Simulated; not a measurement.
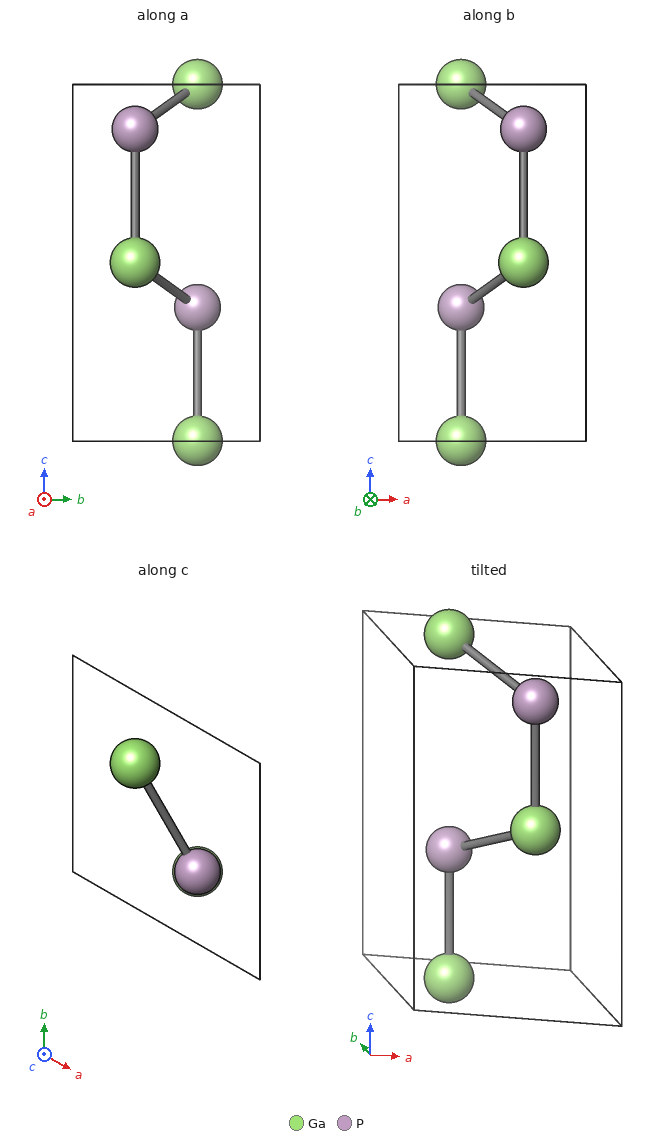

Ball-and-stick representation of a periodic structure, projected along the a axis, along the b axis, along the c axis and slightly off an axis. The lines enclose the conventional unit cell; boundary atoms appear with their images.

Lattice parameters: a = 3.882 Å, b = 3.882 Å, c = 6.396 Å, α = 90.00°, β = 90.00°, γ = 120.00°. Put a along x and b in the xy plane.

Question: Put the structure into a POSCAR file, with free fractional coordinates to two decimals.

Answer:
```
Ga P
1.0
     3.882    0.000    0.000
    -1.941    3.361    0.000
     0.000    0.000    6.396
Ga P
2 2
Direct
  0.3333 0.6667 0.00
  0.6667 0.3333 0.50
  0.3333 0.6667 0.3750
  0.6667 0.3333 0.8750
```

Provenance: a structure type filled with these elements by a generator (whether the compound takes this form wasn't checked). Earlier steps of the study may have refined or changed the cell and positions. It went into a calculation with the program.

The run behind this (4 atoms in its input) needed 57 s on one thread (processor not recorded). The program was a development build.
